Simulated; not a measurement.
# Two runs on ZnO

System: ZnO (Imm2, 2 atoms in the cell).
Method of run A: DFT, r2SCAN, plane waves, PAW, no spin polarisation.

The structure was built on a prototype by a generator. The geometry comes from this level: r2SCAN (a point of a series of strains). Text and figures count atoms from 1; the logs count them from 0 in places.

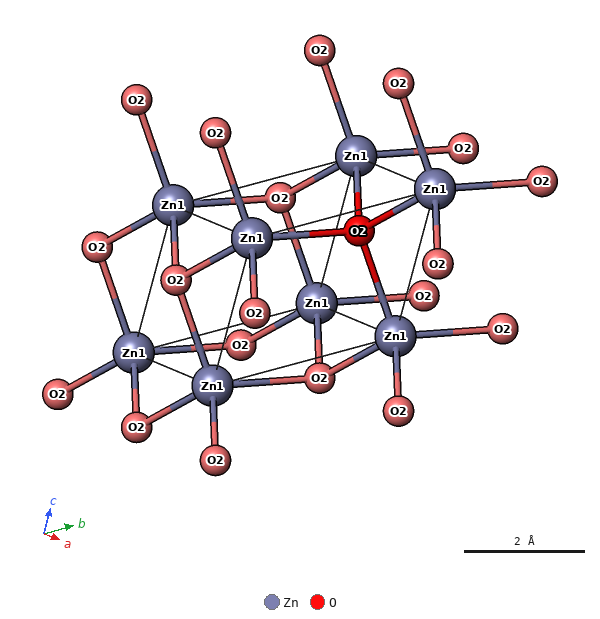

Figure 1. The input geometry (ball-and-stick view of the reduced cell, seen slightly off an axis; neighbours outside the cell are drawn fainter; atoms are numbered from 1 in the order of the input).

The input, run A:
```yaml
crystal:
  lattice:
    - [0.018780249, 2.2763938208, 2.2763938208]
    - [2.2763938208, 0.018780249, 2.2763938208]
    - [2.2951740698, 2.2951740698, 0.0]
  atoms:
    - { symbol: Zn, position: [0.0019553285, 0.0019553285, -0.0019553285] }
    - { symbol: O, position: [0.2480446715, 0.2480446715, 0.2519553285] }
kpoints:
  mp_grid: { grid: [10, 10, 10] }
  band_path:
    path:
      - [0.0, 0.0, 0.0]
      - [-0.5, -0.5, 0.0]
      - [-0.375, -0.375, 0.25]
      - [-0.375, 0.0, 0.375]
      - [0.0, 0.0, 0.5]
      - [-0.5, -0.25, 0.25]
    npoints: 1
hamiltonian:
  xc: r2scan
scf:
  occupations: { method: fixed }
  n_extra_bands: 4
output:
  forces: true
  stress: true
  eigenvalues: true
```

Hardware: 4 threads of an Arm (aarch64) CPU, shared host.

Output, shortened to warnings, some set-up lines, iterations and results (run A):
```
Basis set: ecut = 500 eV, 609 PW (Γ), exchange–correlation on 96×96×96 points (64 copies of the dense FFT grid, shifted against one another)
Symmetry: 4 space group operations
k-points: 171 of 1000 (time reversal used)
Initial density: superposition of atomic densities (neutral atoms: chi_scale 0, normalization atom), corrected by the library's trained network
[...]
SCF iter   1: F=—  HF=-3894.896783 eV  |F-HF|=—  |Δ(HF+E_count)|=         —  Δρ=2.01e-2  dr2=4.71e-2  dr2_τ=5.01e-2  ethr=1.77e-3  ⟨swp⟩=5.4  Hψ=11520  notcnv=0  defer=332
SCF iter   2: F=—  HF=-3894.909548 eV  |F-HF|=—  |Δ(HF+E_count)|=   1.28e-2  Δρ=4.30e-3  dr2=2.95e-3  dr2_τ=3.79e-4  ethr=2.61e-4  ⟨swp⟩=2.3  Hψ=5351  notcnv=0  defer=340
SCF iter   3: F=—  HF=-3894.907292 eV  |F-HF|=—  |Δ(HF+E_count)|=   2.26e-3  Δρ=4.01e-3  dr2=1.35e-3  dr2_τ=8.83e-5  ethr=1.64e-5  ⟨swp⟩=2.5  Hψ=4041  notcnv=0  defer=342
SCF iter   4: F=—  HF=-3894.907443 eV  |F-HF|=—  |Δ(HF+E_count)|=   1.50e-4  Δρ=1.65e-3  dr2=5.69e-4  dr2_τ=6.67e-5  ethr=7.50e-6  ⟨swp⟩=3.0  Hψ=4088  notcnv=0  defer=342
SCF iter   5: F=—  HF=-3894.907320 eV  |F-HF|=—  |Δ(HF+E_count)|=   1.23e-4  Δρ=1.31e-4  dr2=4.11e-6  dr2_τ=6.44e-7  ethr=3.16e-6  ⟨swp⟩=2.3  Hψ=3502  notcnv=0  defer=342
SCF iter   6: F=—  HF=-3894.907319 eV  |F-HF|=—  |Δ(HF+E_count)|=   3.50e-7  Δρ=9.92e-5  dr2=1.85e-6  dr2_τ=1.41e-7  ethr=2.28e-8  ⟨swp⟩=2.0  Hψ=3746  notcnv=0  defer=1
SCF iter   7: F=—  HF=-3894.907319 eV  |F-HF|=—  |Δ(HF+E_count)|=   2.64e-7  Δρ=4.88e-5  dr2=4.56e-7  dr2_τ=9.98e-9  ethr=1.03e-8  ⟨swp⟩=1.0  Hψ=2223  notcnv=0  defer=1
SCF iter   8: F=-3894.907319 eV  HF=-3894.907319 eV  |F-HF|=1.82e-8  |Δ(HF+E_count)|=   8.92e-8  Δρ=1.13e-5  dr2=2.47e-8  dr2_τ=5.23e-10  ethr=5.56e-10  ⟨swp⟩=4.3  Hψ=10571  …
SCF 1 converged in 8 iterations: F = -3894.907319 eV  dr2 = 2.47e-8
NSCF: frozen V_eff on 6 k-points
SCF converged after 8 iterations
Free energy (F): -3894.907319 eV
Harris-Foulkes:  -3894.907319 eV  (|F-HF|=1.82e-8)
Internal energy: -3894.907319 eV  (E = F + TS)
E sigma→0 (E₀):  -3894.907319 eV
Fermi energy:    6.996140 eV
--- Per-component energies (eV) ---
  E_band       = 24.802506
  E_kinetic    = 306.352191
  E_local      = -1997.387275  (includes V_loc(G=0)·N_el)
  E_nonlocal   = 671.132434
  E_hartree    = 823.755066
  E_xc         = -196.391222
  E_vxc        = -157.901222  (∫ρ·V_xc dr)
  E_paw        = -2014.355032  (= ΣΔE_a)
  E_vpaw       = -454.480457  (= ΣTr[D̂ρ^β])
  E_aug_tail   = 0.000915  (compensation charges beyond the density's cutoff)
  E_vtau       = 9.579474  (kinetic-family band-sum trace: ∫τ·v_τ [+ j·A + Jᵃ·Aᵃ] dr)
  E_ewald      = -1487.799836
  E_core_change = -0.214560  (= ΣΔE_core)
  E_smearing   = -0.000000  (= −TS)
  E_closure    = 0.000000  (closes the sum)
  Σ components = -3894.907319   (vs F -3894.907319, Δ=0.00e0)
--- Forces (eV/Å), atoms counted from 1 ---
  atom   1  Zn    -0.00000000     0.00000000    -0.00016953
  atom   2  O     -0.00000000     0.00000000     0.00017544
  max |Σ_I F_I| component: 5.91e-6 eV/Å
--- Stress (GPa, compression-positive) ---
       -0.019335      -1.104863      -0.000000
       -1.104863      -0.019335      -0.000000
       -0.000000      -0.000000      -0.028418
  P = ⅓ Tr σ = -0.0224 GPa (-0.224 kbar)
```

The input of run B differs as follows (lines with − go, lines with + come):
```diff
-  xc: r2scan
+  xc: pbe
-  occupations: { method: fixed }
+  occupations: { method: fermi_dirac, width: 0.02 }
```

What does this change do to the results?

The total energies belong to different methods, so their difference says nothing on which is more stable or more accurate. The gap on the mesh goes from 1.11 to 0.68 eV. The pressure goes from −0.02 to 6.05 GPa. The functional changes from r2SCAN to PBE. The number of SCF iterations is the same. The default cutoff goes from 500 to 420 eV with the change. The plane waves at Γ go from 609 to 459.

Output, shortened to warnings, some set-up lines, iterations and results (run B):
```
Basis set: ecut = 420 eV, 459 PW (Γ), exchange–correlation on 48×48×48 points (8 copies of the dense FFT grid, shifted against one another)
Symmetry: 4 space group operations
k-points: 171 of 1000 (time reversal used)
Initial density: superposition of atomic densities (neutral atoms: chi_scale 0, normalization atom), corrected by the library's trained network
[...]
SCF iter   1: F=—  HF=-3886.811314 eV  |F-HF|=—  |Δ(HF+E_count)|=         —  Δρ=6.23e-4  dr2=2.88e-5  ethr=1.77e-3  ⟨swp⟩=5.1  Hψ=12076  notcnv=0
SCF iter   2: F=—  HF=-3886.812306 eV  |F-HF|=—  |Δ(HF+E_count)|=   9.92e-4  Δρ=5.09e-4  dr2=3.36e-5  ethr=1.60e-7  ⟨swp⟩=3.0  Hψ=6432  notcnv=0
SCF iter   3: F=—  HF=-3886.812331 eV  |F-HF|=—  |Δ(HF+E_count)|=   2.49e-5  Δρ=2.45e-4  dr2=6.15e-6  ethr=1.60e-7  ⟨swp⟩=2.2  Hψ=3714  notcnv=0
SCF iter   4: F=—  HF=-3886.812345 eV  |F-HF|=—  |Δ(HF+E_count)|=   1.45e-5  Δρ=1.04e-4  dr2=1.07e-6  ethr=3.42e-8  ⟨swp⟩=2.1  Hψ=3592  notcnv=0
SCF iter   5: F=—  HF=-3886.812347 eV  |F-HF|=—  |Δ(HF+E_count)|=   1.93e-6  Δρ=5.52e-5  dr2=6.39e-7  ethr=5.92e-9  ⟨swp⟩=2.0  Hψ=3596  notcnv=0
SCF iter   6: F=—  HF=-3886.812347 eV  |F-HF|=—  |Δ(HF+E_count)|=   1.19e-7  Δρ=2.42e-5  dr2=1.11e-7  ethr=3.55e-9  ⟨swp⟩=1.0  Hψ=2237  notcnv=0
SCF iter   7: F=—  HF=-3886.812347 eV  |F-HF|=—  |Δ(HF+E_count)|=   2.71e-8  Δρ=2.84e-5  dr2=1.58e-7  ethr=5.56e-10  ⟨swp⟩=5.1  Hψ=10214  notcnv=0
SCF iter   8: F=-3886.812347 eV  HF=-3886.812347 eV  |F-HF|=2.98e-8  |Δ(HF+E_count)|=   3.48e-8  Δρ=1.40e-5  dr2=3.87e-8  ethr=5.56e-10  ⟨swp⟩=3.0  Hψ=7873  notcnv=0
SCF 1 converged in 8 iterations: F = -3886.812347 eV  dr2 = 3.87e-8
NSCF: frozen V_eff on 6 k-points
SCF converged after 8 iterations
Free energy (F): -3886.812347 eV
Harris-Foulkes:  -3886.812347 eV  (|F-HF|=2.98e-8)
Internal energy: -3886.812347 eV  (E = F + TS)
E sigma→0 (E₀):  -3886.812347 eV
Fermi energy:    7.718663 eV
--- Per-component energies (eV) ---
  E_band       = 34.393125
  E_kinetic    = 306.144341
  E_local      = -1990.229236  (includes V_loc(G=0)·N_el)
  E_nonlocal   = 667.562129
  E_hartree    = 817.693892
  E_xc         = -210.118004
  E_vxc        = -145.118990  (∫ρ·V_xc dr)
  E_paw        = -1990.067741  (= ΣΔE_a)
  E_vpaw       = -439.355007  (= ΣTr[D̂ρ^β])
  E_aug_tail   = 0.002107  (compensation charges beyond the density's cutoff)
  E_ewald      = -1487.799836
  E_smearing   = -0.000000  (= −TS)
  E_closure    = -0.000000  (closes the sum)
  Σ components = -3886.812347   (vs F -3886.812347, Δ=0.00e0)
--- Forces (eV/Å), atoms counted from 1 ---
  atom   1  Zn    -0.00000000     0.00000000     0.00664374
  atom   2  O     -0.00000000     0.00000000    -0.00663629
  max |Σ_I F_I| component: 7.45e-6 eV/Å
--- Stress (GPa, compression-positive) ---
        6.051800      -1.041158      -0.000000
       -1.041158       6.051800      -0.000000
       -0.000000      -0.000000       6.048140
  P = ⅓ Tr σ = 6.0506 GPa (60.506 kbar)
```

The two runs side by side:

```csv
quantity,run A,run B
outcome,converged,converged
free energy per atom (eV),−1947.4537,−1943.4062
gap on the mesh (eV),1.11,0.68
pressure (GPa),−0.02,6.05
largest force (eV/Å),0.000,0.007
SCF iterations,8,8
irreducible k-points,171,171
plane waves at Γ,609,459
wall time (shared host),4.1 s,2.3 s
```

For run B: The cell is under a pressure of 6.1 GPa at this level, so it is not at its equilibrium volume.
